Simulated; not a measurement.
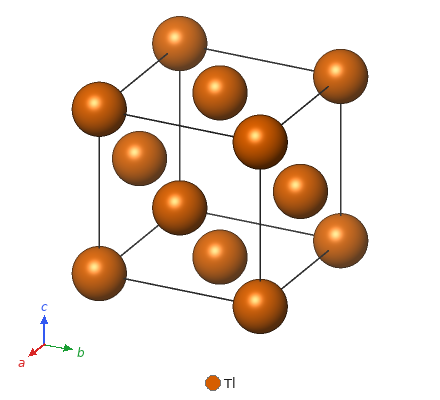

The structure, seen along [211]; the drawing may span several cells.

Given this structure, the geometry relaxed with DFT, RPBE, plane waves (420 eV) with PAW, scalar-relativistic; the starting structure was generated, so it need not be a known form of this composition, written in its standard cell:

```cif
data_structure
_symmetry_space_group_name_H-M 'P 1'
_symmetry_Int_Tables_number 1
_cell_length_a 5.1179
_cell_length_b 5.1179
_cell_length_c 5.1179
_cell_angle_alpha 90.000
_cell_angle_beta 90.000
_cell_angle_gamma 90.000
_cell_volume 134.05
loop_
_atom_site_label
_atom_site_type_symbol
_atom_site_fract_x
_atom_site_fract_y
_atom_site_fract_z
_atom_site_occupancy
Tl1 Tl 0.00000 0.00000 0.00000 1
Tl2 Tl 0.00000 0.50000 0.50000 1
Tl3 Tl 0.50000 0.00000 0.50000 1
Tl4 Tl 0.50000 0.50000 0.00000 1
```

What does the kinematic electron diffraction pattern along [211] look like at 80 kV (B = 0.8 Å²)?

Answer. The spots form a rectangular net whose two shortest vectors correspond to d = 2.95 Å and 1.81 Å, 90.0° apart. They are -1 1 1 and 0 -2 2. The pattern has symmetry 2mm. The lattice centring (F) removes all reflections that break h + k = 2n, h + l = 2n.

Strongest reflections with d > 0.80 Å, one of each family (|F|² from tabulated Gaussian fits of the electron scattering factors, times a small damping for the curvature of the Ewald sphere):

```json
{"hkl": "1 -1 -1", "d (Å)": "2.955", "I (strongest = 100)": "100"}
{"hkl": "0 2 -2", "d (Å)": "1.809", "I (strongest = 100)": "47"}
{"hkl": "1 1 -3", "d (Å)": "1.543", "I (strongest = 100)": "33"}
{"hkl": "2 -2 -2", "d (Å)": "1.477", "I (strongest = 100)": "30"}
{"hkl": "2 0 -4", "d (Å)": "1.144", "I (strongest = 100)": "16"}
{"hkl": "3 -3 -3", "d (Å)": "0.985", "I (strongest = 100)": "10"}
```

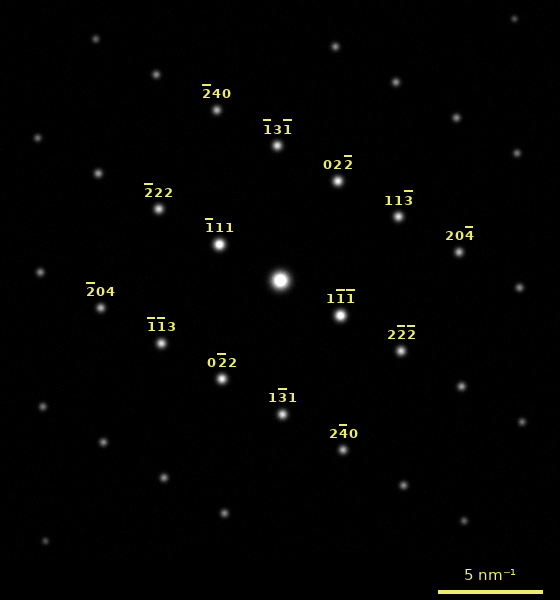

Calculated pattern, seen from the source side with [211] pointing towards the source.

Time and hardware: the RPBE relaxation behind this needed 2.8 s on 2 threads (processor not recorded). The program was a development build.
